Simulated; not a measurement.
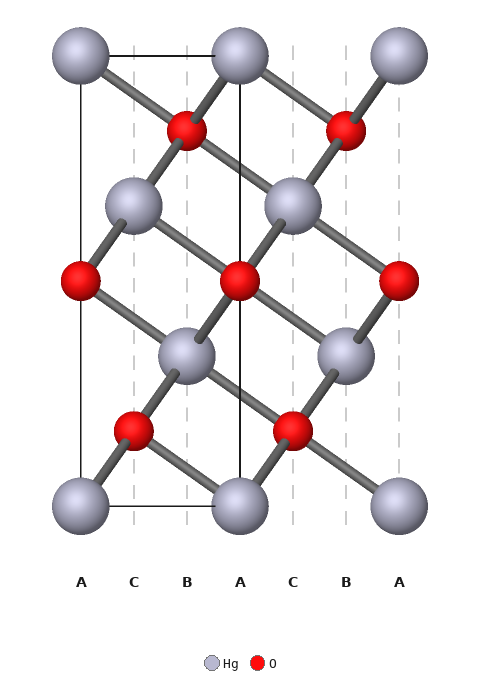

The picture looks along a close-packed row of the hexagonal mesh; [111] points upwards. The dashed lines mark the three columns A (0, 0), B (1/3, 2/3) and C (2/3, 1/3). The box is the hexagonal cell of the face-centred cubic lattice. The sequence starts with the first layer at or above the cell's origin.

HgO (space group Fm-3m, No. 225): the end point of a relaxation with DFT, PBE, PAW with the program's default frozen-core files, scalar-relativistic; the starting structure was generated, so it need not be a known form of this composition.

### List the layers of one repeat.

Hg(A) – O(C) – Hg(B) – O(A) – Hg(C) – O(B) (six layers in 8.52 Å).

### How are the O layers alone stacked?

O layers alone: CAB, the cubic close-packed type.

### Which positions between or in the O layers do the other atoms fill?

Hg: three octahedral sites in each hexagonal cell.

Heights of the layers:

```tsv
layer	atoms (column)	height (Å)	to next (Å)
1	Hg(A)	0.00	1.42
2	O(C)	1.42	1.42
3	Hg(B)	2.84	1.42
4	O(A)	4.26	1.42
5	Hg(C)	5.68	1.42
6	O(B)	7.10	1.42
```

The run behind this (2 atoms in its input) took 26 s of wall time on one thread of Intel Xeon Platinum 8259CL (Skylake/Cascade Lake). Command: `dft run input.yaml --threads 1 --pin off --max-ram 2048MiB --backend cpu --events-out ev --progress --plain --runs-dir out`. The host was shared, so the time is rough. The program was a development build.
